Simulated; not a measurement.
System TiTe₂ (space group Fm-3m, No. 225); source of the atomic positions: the input geometry of an electronic-structure calculation (not necessarily at equilibrium); the starting structure was generated, so it need not be a known form of this composition.

```xyz
12
Lattice="6.8802 0.0000 0.0000 0.0000 6.8802 0.0000 0.0000 0.0000 6.8802" Properties=species:S:1:pos:R:3 pbc="T T T"
Ti    0.0000    0.0000    0.0000
Te    1.7201    5.1602    5.1602
Te    1.7201    1.7201    5.1602
Ti    0.0000    3.4401    3.4401
Te    1.7201    1.7201    1.7201
Te    1.7201    5.1602    1.7201
Ti    3.4401    0.0000    3.4401
Te    5.1602    5.1602    1.7201
Te    5.1602    1.7201    1.7201
Ti    3.4401    3.4401    0.0000
Te    5.1602    1.7201    5.1602
Te    5.1602    5.1602    5.1602
```

Bonds are taken as Te–Ti below 3.4 Å. Simplification: prune 0- and 1-connected atoms, fold 2-connected ones into links.

What net does this leave?

The result is a binodal (4,8)-connected, three-periodic net: Te is a 4-connected node; Ti is an 8-connected node, in the ratio 2:1. It is the flu net, known from fluorite. It is a single net, without interpenetration.

| node | links | point symbol | coordination sequence |
| --- | --- | --- | --- |
| Te | 4 | 4⁶ | 4 22 24 82 |
| Ti | 8 | 4¹²·6¹²·8⁴ | 8 12 48 42 |

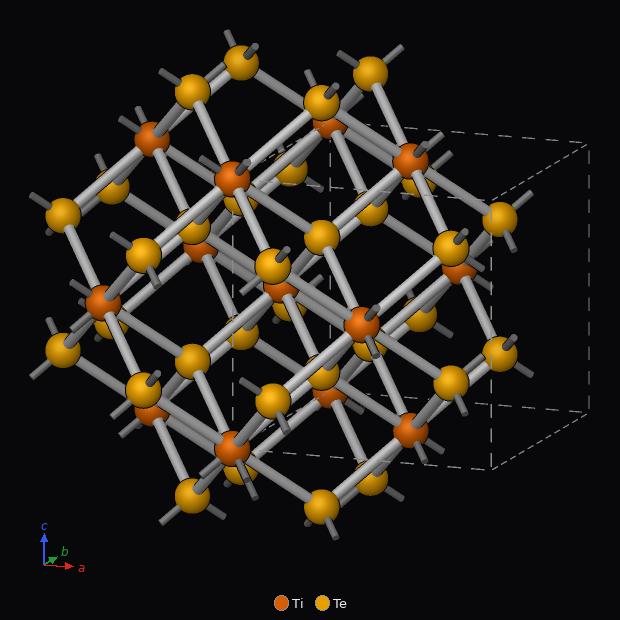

Nodes are coloured by topological kind. Edges to nodes outside the piece are drawn as stubs.

Time and hardware: the r2SCAN single point behind this (3 atoms in its input) took 1.1 s of wall time on 4 threads (processor not recorded). Command: `dft run input.yaml --threads 4 --pin off --max-ram 3686MiB --backend cpu --events-out ev --progress --plain --runs-dir out`. The program was a development build.
